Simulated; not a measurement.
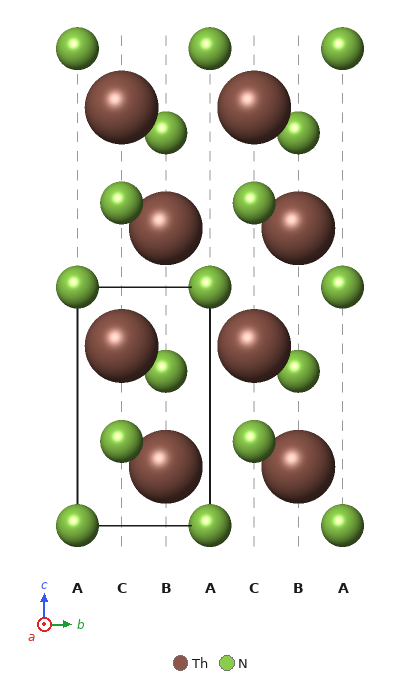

Projection along an edge of the hexagonal mesh, stacking direction c upwards. The dashed lines mark the three columns A (0, 0), B (1/3, 2/3) and C (2/3, 1/3). The sequence starts with the first layer at or above the cell's origin.

System Th₂N₃ (space group P-3m1, No. 164); source of the atomic positions: the input geometry of an electronic-structure calculation (not necessarily at equilibrium).

List the layers of one repeat.

N(A) – Th(B) – N(C) – N(B) – Th(C) (five layers in 6.26 Å).

Heights of the layers:

| layer | atoms (column) | height (Å) | to next (Å) |
| --- | --- | --- | --- |
| 1 | N(A) | 0.00 | 1.54 |
| 2 | Th(B) | 1.54 | 0.66 |
| 3 | N(C) | 2.21 | 1.84 |
| 4 | N(B) | 4.05 | 0.66 |
| 5 | Th(C) | 4.71 | 1.54 |

Cost: the PBE single point behind this (5 atoms in its input) needed 1.2 s on 8 threads (processor not recorded). The program was a development build.
